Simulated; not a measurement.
# Geometry relaxation of MoSe (part 2 of 2)

The same run, continued: MoSe (2 atoms in the cell); DFT PBE, scalar-relativistic, plane waves, PAW, spin-polarised; cutoff 420 eV, 6×6×6 k-mesh, Gaussian smearing of 0.1 eV, collinear spins. The structure was built on a prototype by a generator; it need not be a known phase. It belongs to a series of runs on one base structure; here: CuPt (L1_1) type (R-3m, No. 166).

Geometry of the input (Å; fractional positions):
```
1.5314  0.8841  4.8777
-1.5314  0.8841  4.8777
0.0000  -1.7683  4.8777
Mo 0.0000  0.0000  0.0000
Se 0.5000  0.5000  0.5000
```

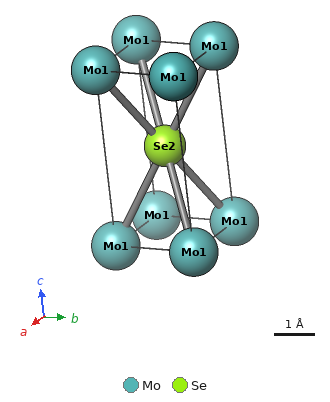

*The geometry at step 1 of the log (ball-and-stick view of the reduced cell, seen slightly off an axis; atoms are numbered from 1 in the order of the input).*

What the program printed, continued:
```
SCF iter   1: F=—  HF=-10424.039100 eV  |F-HF|=—  |Δ(HF+E_count)|=         —  Δρ=4.79e-3 (↑4.79e-3 ↓3.51e-3)  dr2=5.41e-3  dr2_m=4.85e-3  M=0.354 μB ∫|m|=0.412 μB  β_m=0.30  ethr=1.77e-5  ⟨swp⟩=2.0  Hψ=8314  notcnv=0
preconditioner: auto → Kerker (q_TF=auto, 2.638 Å⁻¹)  [metal: Δε(μ)=0.006 eV  Ē_g=8.040 eV  σ=0.100 eV  W_gap=0.03  n_scr=14 (ndim 8)  ℏωp=21.2 eV  f_vac=0.000  D(μ)=3.10/eV (n_scr^D=28)]
spin=Collinear: Kerker preconditioning applied to the charge; magnetization (m = ρ↑ − ρ↓) channel mixes plain (no charge-response kernel on spin).
SCF iter   2: F=—  HF=-10424.040331 eV  |F-HF|=—  |Δ(HF+E_count)|=   1.23e-3  Δρ=3.81e-3 (↑3.81e-3 ↓3.12e-3)  dr2=1.84e-3  dr2_m=3.54e-3  M=0.333 μB ∫|m|=0.390 μB  β_m=0.65  ethr=1.77e-5  ⟨swp⟩=1.0  Hψ=1280  notcnv=0
SCF iter   3: F=—  HF=-10424.044432 eV  |F-HF|=—  |Δ(HF+E_count)|=   4.10e-3  Δρ=2.08e-3 (↑2.08e-3 ↓1.20e-3)  dr2=8.13e-4  dr2_m=8.47e-4  M=0.254 μB ∫|m|=0.302 μB  β_m=0.72  ethr=6.15e-6  ⟨swp⟩=2.4  Hψ=2172  notcnv=0
SCF iter   4: F=—  HF=-10424.045582 eV  |F-HF|=—  |Δ(HF+E_count)|=   1.15e-3  Δρ=8.38e-4 (↑6.53e-4 ↓8.38e-4)  dr2=1.46e-4  dr2_m=1.70e-4  M=0.197 μB ∫|m|=0.231 μB  β_m=0.86  ethr=2.71e-6  ⟨swp⟩=2.0  Hψ=2175  notcnv=0
SCF iter   5: F=—  HF=-10424.046034 eV  |F-HF|=—  |Δ(HF+E_count)|=   4.53e-4  Δρ=3.88e-4 (↑3.60e-4 ↓3.88e-4)  dr2=1.60e-5  dr2_m=4.20e-5  M=0.153 μB ∫|m|=0.173 μB  β_m=0.93  ethr=4.88e-7  ⟨swp⟩=2.0  Hψ=2246  notcnv=0
SCF iter   6: F=—  HF=-10424.046172 eV  |F-HF|=—  |Δ(HF+E_count)|=   1.38e-4  Δρ=2.50e-4 (↑2.50e-4 ↓2.41e-4)  dr2=2.79e-6  dr2_m=1.95e-5  M=0.124 μB ∫|m|=0.139 μB  β_m=0.96  ethr=5.33e-8  ⟨swp⟩=2.0  Hψ=2251  notcnv=0
SCF iter   7: F=—  HF=-10424.046274 eV  |F-HF|=—  |Δ(HF+E_count)|=   1.02e-4  Δρ=1.42e-4 (↑1.42e-4 ↓1.42e-4)  dr2=1.07e-6  dr2_m=6.51e-6  M=0.088 μB ∫|m|=0.096 μB  β_m=0.98  ethr=9.30e-9  ⟨swp⟩=2.8  Hψ=2428  notcnv=0
SCF iter   8: F=—  HF=-10424.046331 eV  |F-HF|=—  |Δ(HF+E_count)|=   5.65e-5  Δρ=8.66e-5 (↑8.66e-5 ↓6.12e-5)  dr2=1.94e-6  dr2_m=1.38e-6  M=0.045 μB ∫|m|=0.049 μB  β_m=0.99  ethr=3.56e-9  ⟨swp⟩=3.1  Hψ=2684  notcnv=0
SCF iter   9: F=—  HF=-10424.046345 eV  |F-HF|=—  |Δ(HF+E_count)|=   1.49e-5  Δρ=2.42e-5 (↑2.42e-5 ↓2.26e-5)  dr2=3.14e-7  dr2_m=1.17e-7  M=0.014 μB ∫|m|=0.015 μB  β_m=1.00  ethr=3.56e-9  ⟨swp⟩=2.8  Hψ=2379  notcnv=0
iter 10 did not close the SCF: its close was put off for a magnetic moment that had not settled (scf_convergence_deferred on its scf_iter line)
SCF iter  10: F=-10424.046347 eV  HF=-10424.046347 eV  |F-HF|=1.25e-8  |Δ(HF+E_count)|=   1.47e-6  Δρ=7.23e-6 (↑7.23e-6 ↓6.81e-6)  dr2=3.66e-8  dr2_m=7.52e-9  M=0.003 μB ∫|m|=0.004 μB  β_m=1.00  ethr=6.67e-10  ⟨swp⟩=7.0  Hψ=6205  notcnv=0
iter 11 did not close the SCF: its close was put off for a magnetic moment that had not settled (scf_convergence_deferred on its scf_iter line)
SCF iter  11: F=-10424.046347 eV  HF=-10424.046347 eV  |F-HF|=4.11e-10  |Δ(HF+E_count)|=   7.41e-8  Δρ=2.10e-6 (↑1.66e-6 ↓2.10e-6)  dr2=7.01e-10  dr2_m=1.03e-9  M=0.001 μB ∫|m|=0.001 μB  β_m=1.00  ethr=1.22e-10  ⟨swp⟩=2.0  Hψ=4532  notcnv=0
iter 12 did not close the SCF: its close was put off for a magnetic moment that had not settled (scf_convergence_deferred on its scf_iter line)
SCF iter  12: F=-10424.046347 eV  HF=-10424.046347 eV  |F-HF|=3.78e-10  |Δ(HF+E_count)|=   1.29e-8  Δρ=1.25e-6 (↑6.40e-7 ↓1.25e-6)  dr2=7.30e-10  dr2_m=1.19e-10  M=0.000 μB ∫|m|=0.000 μB  β_m=1.00  ethr=2.34e-12  ⟨swp⟩=1.0  Hψ=4086  notcnv=0
SCF iter  13: F=-10424.046347 eV  HF=-10424.046347 eV  |F-HF|=3.64e-12  |Δ(HF+E_count)|=  8.95e-10  Δρ=2.44e-7 (↑2.44e-7 ↓1.45e-7)  dr2=2.39e-11  dr2_m=8.62e-12  M=-0.000 μB ∫|m|=0.000 μB  ethr=2.34e-12  ⟨swp⟩=1.0  Hψ=3796  notcnv=0
WARN: the starting moments were not kept: the SCF closed with an absolute magnetisation of 7.7e-5 μB, where they sum to 0.46 μB in size (1 site). That is at most 0.1 of that sum. Measured as dr2_m measures the in/out step, that magnetisation stands 1.1e-9 eV from none, at or under the dr2_threshold of 2.0e-7 eV: it is no larger than a step whose dr2_m would equal this threshold. The system may hold no moment; this SCF shows only that its start led to no more than that. This SCF took its magnetisation from the state that an earlier stage of the run handed on, and the starting moments (crystal.atoms[].spin, magnetization.per_species, magnetization.initial_magnetization, or on a non-collinear deck that types none of these the spinor_matrix: blocks that start its atoms; where the total moment is fixed, keep their sum and leave initial_magnetization as it is) reach it only through that state. Under a hybrid functional, moments that its semilocal warm-up loses can be held through it (magnetization.spin_locking: {lock_spins: true, release_at_the_exchange_loop: true}, refused in a deck that types no crystal.atoms[].spin or magnetization.per_species, and beside md: or magnetic_configurations:, beside output.atomic_orbital_hamiltonian at one k-point under exchange of full range, and beside output.current_voltage). To try another start, change the starting moments or, where the run itself opened from a saved state (the deck's checkpoint.read, a session's seed or a resume), run it without that state.
SCF 2 converged in 13 iterations: F = -10424.046347 eV  dr2 = 2.39e-11
relax step   2: F+E_penalty+E_count = -10424.04634700 eV  Δ(F+E_penalty+E_count) = -4.688e-1 eV  max|allowed force component| = 6.311e-30 eV/Å  Δτ_max = 0.0000 Å  P = -14.114 GPa  Ω = 36.726 Å³  energy of the carried Pulay correction = +3.340e-4 eV  (13 SCF iters, dr2 threshold 2.00e-7 eV, accepted)
[... from here on the SCF iterations and repeated set-up lines of each step are left out, up to the last step ...]
SCF 3 converged in 11 iterations: F = -10424.418792 eV  dr2 = 5.88e-11
relax step   3: F+E_penalty+E_count = -10424.41879208 eV  Δ(F+E_penalty+E_count) = -3.724e-1 eV  max|allowed force component| = 7.363e-30 eV/Å  Δτ_max = 0.0000 Å  P = -9.628 GPa  Ω = 34.819 Å³  energy of the carried Pulay correction = +5.708e-4 eV  (11 SCF iters, dr2 threshold 2.00e-7 eV, accepted)
SCF 4 converged in 11 iterations: F = -10424.674911 eV  dr2 = 6.60e-12
relax step   4: F+E_penalty+E_count = -10424.67491125 eV  Δ(F+E_penalty+E_count) = -2.561e-1 eV  max|allowed force component| = 4.207e-30 eV/Å  Δτ_max = 0.0000 Å  P = -3.201 GPa  Ω = 33.077 Å³  energy of the carried Pulay correction = +7.982e-4 eV  (11 SCF iters, dr2 threshold 2.00e-7 eV, accepted)
SCF 5 converged in 17 iterations: F = -10424.757479 eV  dr2 = 1.32e-12
relax step   5: F+E_penalty+E_count = -10424.75747890 eV  Δ(F+E_penalty+E_count) = -8.257e-2 eV  max|allowed force component| = 6.311e-30 eV/Å  Δτ_max = 0.0000 Å  P = +3.590 GPa  Ω = 32.003 Å³  energy of the carried Pulay correction = +9.473e-4 eV  (17 SCF iters, dr2 threshold 2.00e-7 eV, accepted)
SCF 6 converged in 12 iterations: F = -10424.764286 eV  dr2 = 2.72e-12
relax step   6: F+E_penalty+E_count = -10424.76428631 eV  Δ(F+E_penalty+E_count) = -6.807e-3 eV  max|allowed force component| = 6.732e-29 eV/Å  Δτ_max = 0.0000 Å  P = +0.794 GPa  Ω = 32.509 Å³  energy of the carried Pulay correction = +8.803e-4 eV  (12 SCF iters, accepted)
SCF 7 converged in 12 iterations: F = -10424.764922 eV  dr2 = 2.52e-13
relax step   7: F+E_penalty+E_count = -10424.76492236 eV  Δ(F+E_penalty+E_count) = -6.360e-4 eV  max|allowed force component| = 2.104e-29 eV/Å  Δτ_max = 0.0000 Å  P = +0.033 GPa  Ω = 32.672 Å³  energy of the carried Pulay correction = +8.593e-4 eV  (12 SCF iters, accepted)
Basis set: ecut = 420 eV, 637 PW (Γ), FFT grids on a1−a3, a2−a3, a3, exchange–correlation on 48×48×60 points (8 copies of the dense FFT grid, shifted against one another)
Initial wavefunctions: pseudopotential atomic-orbital guess (no wavefunctions were taken with the density)
iter 1 solved again at ethr=1.35e-8 eV; its pass at ethr=3.10e-3 eV (dr2=4.06e-6 eV) is discarded
SCF iter   1: F=—  HF=-10424.764013 eV  |F-HF|=—  |Δ(HF+E_count)|=         —  Δρ=1.80e-4 (↑1.80e-4 ↓1.80e-4)  dr2=2.59e-6  dr2_m=2.27e-12  M=-0.000 μB ∫|m|=0.000 μB  β_m=0.30  ethr=1.35e-8  ⟨swp⟩=3.2  Hψ=9592  notcnv=0
preconditioner: auto → Kerker (q_TF=auto, 2.690 Å⁻¹)  [metal: Δε(μ)=0.031 eV  Ē_g=9.193 eV  σ=0.100 eV  W_gap=0.17  n_scr=14 (ndim 8)  ℏωp=22.5 eV  f_vac=0.000  D(μ)=3.52/eV (n_scr^D=52)]
spin=Collinear: Kerker preconditioning applied to the charge; magnetization (m = ρ↑ − ρ↓) channel mixes plain (no charge-response kernel on spin).
SCF iter   2: F=—  HF=-10424.764063 eV  |F-HF|=—  |Δ(HF+E_count)|=   4.94e-5  Δρ=1.27e-4 (↑1.27e-4 ↓1.27e-4)  dr2=1.30e-6  dr2_m=1.70e-12  M=-0.000 μB ∫|m|=0.000 μB  β_m=0.57  ethr=8.63e-9  ⟨swp⟩=1.0  Hψ=1280  notcnv=0
SCF iter   3: F=—  HF=-10424.764110 eV  |F-HF|=—  |Δ(HF+E_count)|=   4.76e-5  Δρ=1.77e-5 (↑1.77e-5 ↓1.76e-5)  dr2=3.72e-8  dr2_m=1.02e-12  M=-0.000 μB ∫|m|=0.000 μB  β_m=0.61  ethr=4.34e-9  ⟨swp⟩=2.1  Hψ=2127  notcnv=0
SCF iter   4: F=—  HF=-10424.764111 eV  |F-HF|=—  |Δ(HF+E_count)|=   7.66e-7  Δρ=2.42e-6 (↑2.40e-6 ↓2.42e-6)  dr2=3.06e-9  dr2_m=6.82e-13  M=-0.000 μB ∫|m|=0.000 μB  β_m=0.75  ethr=1.24e-10  ⟨swp⟩=2.0  Hψ=2234  notcnv=0
SCF iter   5: F=-10424.764111 eV  HF=-10424.764111 eV  |F-HF|=2.00e-10  |Δ(HF+E_count)|=  4.69e-10  Δρ=4.63e-7 (↑4.63e-7 ↓4.56e-7)  dr2=1.00e-10  dr2_m=6.00e-13  M=-0.000 μB ∫|m|=0.000 μB  ethr=4.27e-12  ⟨swp⟩=4.0  Hψ=3695  notcnv=0
the starting moments were not kept: the SCF closed with an absolute magnetisation of 4.1e-5 μB, where they sum to 0.46 μB in size (1 site). That is at most 0.1 of that sum. Measured as dr2_m measures the in/out step, that magnetisation stands 4.0e-10 eV from none, at or under the dr2_threshold of 1.3e-9 eV: it is no larger than a step whose dr2_m would equal this threshold.
SCF 8 converged in 5 iterations: F = -10424.764111 eV  dr2 = 1.00e-10
relax step   8: F+E_penalty+E_count = -10424.76411119 eV  Δ(F+E_penalty+E_count) = +8.112e-4 eV  max|allowed force component| = 2.524e-29 eV/Å  Δτ_max = 0.0000 Å  P = +0.042 GPa  Ω = 32.672 Å³  stress off target by 1.09e-1 GPa  SCF on the basis re-selected at this cell (its energy is not comparable with the rows above)  (5 SCF iters)
basis re-selected at this cell: Δ(F+E_penalty+E_count) = +8.112e-4 eV, ΔP = +0.009 GPa vs the last step (what re-selecting the basis moved, of the pressure what is left beyond the Pulay correction that the steps carried, after the strain that the cell walked since its last selection, with what the two solves' SCF thresholds leave and, on support functions, any second-order correction that the steps lacked; it is no measure of the basis error at this ecutwfc). The dense FFT grid was sized anew with the basis: this SCF ran on 24×24×30 points, the steps before it on 24×24×36, so part of this shift can come from that change (see relax.cell in the input reference). This SCF's stress stands 1.09e-1 GPa from its target on what of the cell is left free (relax.cell.stress_tol is 4.00e-1 GPa) and its largest allowed force component is 2.52e-29 eV/Å (relax.f_tol is 4.00e-2 eV/Å): within both
SCF converged after 5 iterations
Magnetization: -0.0000 μB (15.0000 up, 15.0000 down)
Absolute magnetization: 0.0000 μB (∫|ρ↑−ρ↓|, with the PAW one-centre terms)
Spin contamination: 0.0000 ħ² per cell (⟨S²⟩ above its minimum at these occupations)
Per-site moments (μB) at R_I (Å): [(-2.9544709106785494e-5, 1.0974598957824586), (-5.40898530930882e-7, 1.0974598957824586)]
Free energy (F): -10424.764111 eV
Harris-Foulkes:  -10424.764111 eV  (|F-HF|=2.00e-10)
Internal energy: -10424.746486 eV  (E = F + TS)
E sigma→0 (E₀):  -10424.755299 eV
Entropy (-TS):   -0.017625 eV (-8.813 meV/atom)
Fermi energy:    17.875168 eV
--- Per-component energies (eV) ---
  E_band       = -347.608436
  E_kinetic    = 561.835973
  E_local      = -2714.659579  (includes V_loc(G=0)·N_el)
  E_nonlocal   = -450.148186
  E_hartree    = 1255.488903
  E_xc         = -288.256139
  E_vxc        = -328.144546  (∫ρ·V_xc dr)
  E_paw        = -5114.157143  (= ΣΔE_a)
  E_vpaw       = 72.530308  (= ΣTr[D̂ρ^β])
  E_aug_tail   = -0.000544  (compensation charges beyond the density's cutoff)
  E_ewald      = -3674.849772
  E_smearing   = -0.017625  (= −TS)
  E_closure    = 0.000000  (closes the sum)
  Σ components = -10424.764111   (vs F -10424.764111, Δ=0.00e0)
--- Forces (eV/Å), atoms counted from 1 ---
  atom   1  Mo     0.00000000     0.00000000    -0.00000000
  atom   2  Se    -0.00000000    -0.00000000     0.00000000
  max |Σ_I F_I| component: 1.68e-29 eV/Å
--- Stress (GPa, compression-positive) ---
        0.108788       0.000000       0.000000
        0.000000       0.108788       0.000000
        0.000000       0.000000      -0.092147
  P = ⅓ Tr σ = 0.0418 GPa (0.418 kbar)
--- Band table (eV; the first three rows and the last of 64) ---
  k-point 0 ↑: bands = ["-43.2517", "-30.9013", "-30.8953", "-30.8953", "-30.8817", "-30.8817", "-17.4542", "-17.0865", "-17.0865", "1.6320", "13.3437", "13.9739", "16.7828", "16.7828", "18.0338", "18.0338", "18.6814", "18.6814", "21.8304", "27.6770"]
  k-point 1 ↑: bands = ["-43.2388", "-30.9003", "-30.8964", "-30.8956", "-30.8817", "-30.8795", "-17.4362", "-17.2016", "-17.1124", "2.1372", "12.6530", "14.6688", "15.3193", "16.3558", "16.9268", "17.4418", "19.3636", "20.2792", "22.9201", "26.8990"]
  k-point 2 ↑: bands = ["-43.2130", "-30.8993", "-30.8980", "-30.8961", "-30.8814", "-30.8751", "-17.4287", "-17.3973", "-17.1639", "3.4495", "11.5433", "11.8801", "15.0066", "15.5373", "17.8933", "19.0185", "21.2528", "21.4842", "23.0773", "24.4698"]
  k-point 31 ↓: bands = ["-43.2508", "-30.9015", "-30.8955", "-30.8955", "-30.8817", "-30.8817", "-17.4939", "-17.0856", "-17.0856", "2.4446", "9.8045", "15.5891", "15.5891", "15.9729", "18.0008", "18.0008", "21.7291", "21.7291", "24.5540", "27.4157"]
--- Relaxed structure (7 steps of the walk, 7 accepted, 1 SCFs on fresh bases) ---
  F+E_penalty+E_count = -10424.76411119 eV   max|allowed force component| = 2.524e-29 eV/Å   (the final SCF, on the basis selected at the relaxed cell)
  cell:  # Å, volume = 32.6722 Å³
    - [1.5462451780018394, 0.892725069739044, 3.944857451320492]
    - [-1.5462451780018394, 0.892725069739044, 3.944857451320492]
    - [1.3489063020545837e-34, -1.7854501395185252, 3.9448574513113406]
  atoms:
    - { symbol: Mo, position: [1.6283870925856625e-34, 1.6283870925856625e-34, 1.804241426433776e-34] }
    - { symbol: Se, position: [0.5000000000000001, 0.5000000000000001, 0.5] }
--- Löwdin populations: 2 sites ---
  site symbol       q [e]    m [muB]
     0     Mo     13.9342    -0.0000
     1     Se     15.9213     0.0000
  spilling = 0.004819 (of n_electrons = 30.000000)
```

File populations.tsv:
```
# site	symbol	l	j	q_up	q_dn
# orbitals = lowdin
# n_electrons = 30.000000
# spilling = 0.004819
0	Mo	0_4S	-	0.985278	0.985278
0	Mo	0_5S	-	0.281108	0.281110
0	Mo	1_4P	-	2.995531	2.995531
0	Mo	2_4D	-	2.705155	2.705192
1	Se	0_4S	-	0.862152	0.862154
1	Se	1_4P	-	2.098607	2.098606
1	Se	2_3D	-	4.999867	4.999867
```

Trajectory as extended XYZ (Å, eV, eV/Å), 8 frames, from step=1 to step=8:
```
2
Lattice="1.5314 0.8841 4.8777 -1.5314 0.8841 4.8777 0.0000 -1.7683 4.8777" Properties=species:S:1:pos:R:3:forces:R:3 step=1 energy=-10423.57756 pressure_GPa=-18.41
Mo    0.0000    0.0000    0.0000    0.0000   0.0000   0.0000
Se    0.0000    0.0000    7.3165    0.0000   0.0000   0.0000
2
Lattice="1.5118 0.8728 4.6387 -1.5118 0.8728 4.6387 0.0000 -1.7457 4.6387" Properties=species:S:1:pos:R:3:forces:R:3 step=2 energy=-10424.04635 pressure_GPa=-14.11
Mo    0.0000    0.0000    0.0000    0.0000   0.0000   0.0000
Se    0.0000    0.0000    6.9580    0.0000   0.0000   0.0000
2
Lattice="1.5113 0.8725 4.4008 -1.5113 0.8725 4.4008 0.0000 -1.7451 4.4008" Properties=species:S:1:pos:R:3:forces:R:3 step=3 energy=-10424.41879 pressure_GPa=-9.63
Mo    0.0000    0.0000    0.0000    0.0000   0.0000   0.0000
Se    0.0000    0.0000    6.6011    0.0000   0.0000   0.0000
2
Lattice="1.5144 0.8743 4.1635 -1.5144 0.8743 4.1635 0.0000 -1.7487 4.1635" Properties=species:S:1:pos:R:3:forces:R:3 step=4 energy=-10424.67491 pressure_GPa=-3.20
Mo    0.0000    0.0000    0.0000    0.0000   0.0000   0.0000
Se    0.0000    0.0000    6.2453    0.0000   0.0000   0.0000
2
Lattice="1.5333 0.8853 3.9294 -1.5333 0.8853 3.9294 0.0000 -1.7706 3.9294" Properties=species:S:1:pos:R:3:forces:R:3 step=5 energy=-10424.75748 pressure_GPa=3.59
Mo    0.0000    0.0000    0.0000    0.0000   0.0000   0.0000
Se    0.0000    0.0000    5.8941    0.0000   0.0000   0.0000
2
Lattice="1.5416 0.8900 3.9491 -1.5416 0.8900 3.9491 0.0000 -1.7800 3.9491" Properties=species:S:1:pos:R:3:forces:R:3 step=6 energy=-10424.76429 pressure_GPa=0.79
Mo    0.0000    0.0000    0.0000    0.0000   0.0000   0.0000
Se    0.0000    0.0000    5.9236    0.0000   0.0000   0.0000
2
Lattice="1.5462 0.8927 3.9449 -1.5462 0.8927 3.9449 0.0000 -1.7854 3.9449" Properties=species:S:1:pos:R:3:forces:R:3 step=7 energy=-10424.76492 pressure_GPa=0.03
Mo    0.0000    0.0000    0.0000    0.0000   0.0000   0.0000
Se    0.0000    0.0000    5.9173    0.0000   0.0000   0.0000
2
Lattice="1.5462 0.8927 3.9449 -1.5462 0.8927 3.9449 0.0000 -1.7854 3.9449" Properties=species:S:1:pos:R:3:forces:R:3 step=8 energy=-10424.76411 pressure_GPa=0.04
Mo    0.0000    0.0000    0.0000    0.0000   0.0000   0.0000
Se    0.0000    0.0000    5.9173    0.0000   0.0000   0.0000
```

Key numbers:

```csv
quantity,value
outcome,converged
space group (tolerance 0.01 Å),R-3m (166)
electrons treated,30
free energy,−10424.7641 eV
Fermi energy,17.875 eV
gap on the k-point mesh,none (metallic)
net moment of the cell,0.00 μB
integrated absolute moment,0.00 μB
pressure,0.04 GPa
final volume,32.67 Å³
largest force (length of the vector) at the end,under 0.001 eV/Å
final cell,"a = 4.330 Å, b = 4.330 Å, c = 4.330 Å, α = 41.84°, β = 41.84°, γ = 41.84°"
hardware,"1 thread of Intel Xeon (Granite Rapids), 192 GiB of memory available, shared host"
wall time,20 s
peak memory,0.38 GiB
```

Notes:

The electronic state found may not be the lowest one. Notes on the run: a screening estimate came out negative during mixing; starting moments were lost or changed.
